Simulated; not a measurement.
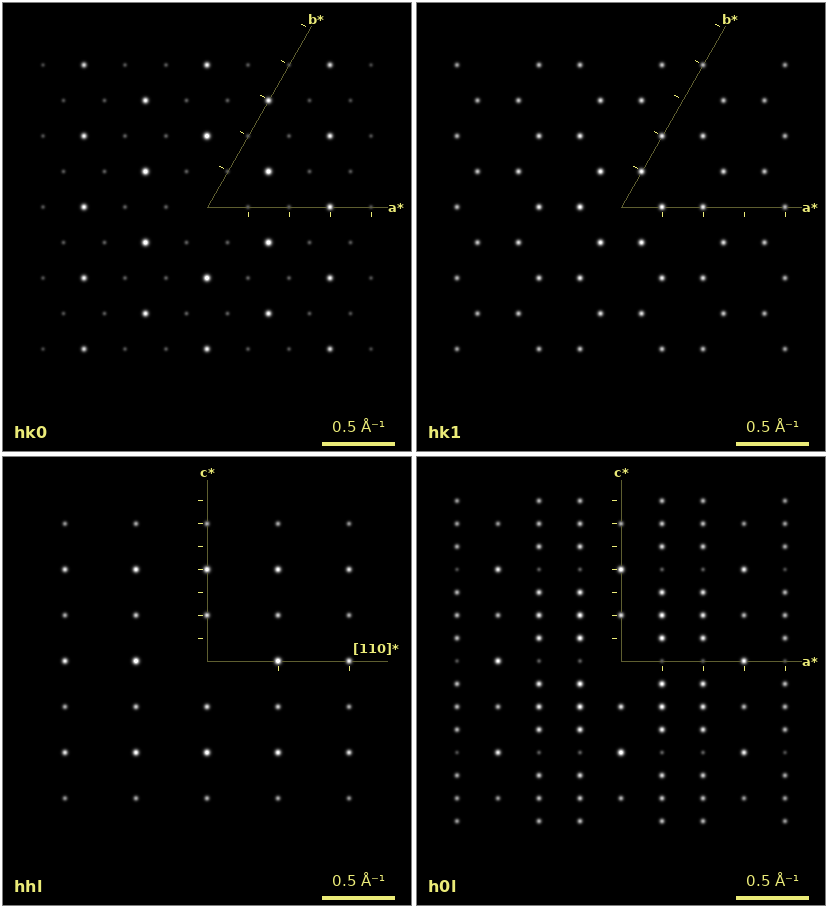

Simulated precession-type sections (X-rays; kinematic intensities, B = 0.5 Å²). The ticks mark integer indices of the conventional cell.

The compound is TiSb. Structure: the end point of a relaxation at fixed volume with DFT PBEsol, scalar-relativistic, plane waves, PAW; the starting structure was generated, so it need not be a known form of this composition.

**What cell do the layers give?**

a* = 0.288, b* = 0.288, c* = 0.161 Å⁻¹, γ* = 60°; the cell is hexagonal with a = 4.01 Å, c = 6.23 Å (hexagonal axes).

**Which reflection conditions do the layers show?**

Reflections are present only under these conditions. hkl: no condition; hk0: no condition; h0l: no condition; hhl: l = 2n; 00l: l = 2n. The lattice is primitive (P). Further gaps, such as 0 3 1, 3 0 1, 3 0 3, come from atoms on special positions, not from the group's general conditions.

**Which space groups fit?**

The intensities have Laue symmetry 6/mmm (the hk0 layer shows 6mm, hk1 shows 6mm). With these conditions the candidates are P6_3mc (No. 186), P-62c (No. 190), P6_3/mmc (No. 194). Diffraction geometry alone does not choose among them; the structure has P6_3/mmc.

The PBEsol fixed-volume relaxation behind this (4 atoms in its input) took 16 s (wall time) on 4 threads (processor not recorded). The command was `dft run input.yaml --threads 4 --pin off --max-ram 4096MiB --backend cpu --events-out ev --progress --plain --runs-dir out`. The program was a development build.
